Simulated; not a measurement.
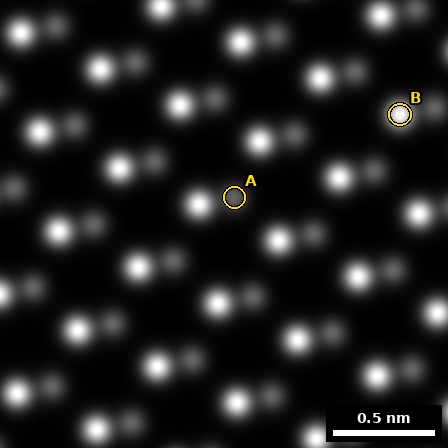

Z-contrast image of ThSb (F-43m, No. 216) along [110]. Simulation: incoherent imaging, intensity Z^1.7 per atom, probe width 1.15 Å, thin sample. The probe carries 25 % of its weight in a tail 2.5 times as wide. Structure: the geometry relaxed with the program, DFT r2SCAN, scalar-relativistic, plane waves, PAW; the starting structure was generated, so it need not be a known form of this composition.

```cif
data_structure
_symmetry_space_group_name_H-M 'P 1'
_symmetry_Int_Tables_number 1
_cell_length_a 7.0719
_cell_length_b 7.0719
_cell_length_c 7.0719
_cell_angle_alpha 90.000
_cell_angle_beta 90.000
_cell_angle_gamma 90.000
_cell_volume 353.68
loop_
_atom_site_label
_atom_site_type_symbol
_atom_site_fract_x
_atom_site_fract_y
_atom_site_fract_z
_atom_site_occupancy
Th1 Th 0.00000 0.00000 0.00000 1
Sb1 Sb 0.25000 0.25000 0.75000 1
Th2 Th 0.00000 0.50000 0.50000 1
Sb2 Sb 0.25000 0.75000 0.25000 1
Th3 Th 0.50000 0.00000 0.50000 1
Sb3 Sb 0.75000 0.25000 0.25000 1
Th4 Th 0.50000 0.50000 0.00000 1
Sb4 Sb 0.75000 0.75000 0.75000 1
```

### Assign the marked columns.

A: Sb (1 Sb per 5.00 Å along the beam; about 40 % of the brightest peak). B: Th (1 Th per 5.00 Å along the beam; the brightest kind). Brightness is counted from the darkest point of the image.

Run time: a run of the r2SCAN elastic-constant calculation behind this (2 atoms in its input) took 2.4 min (wall time) on 2 threads (processor not recorded). The program was a development build.
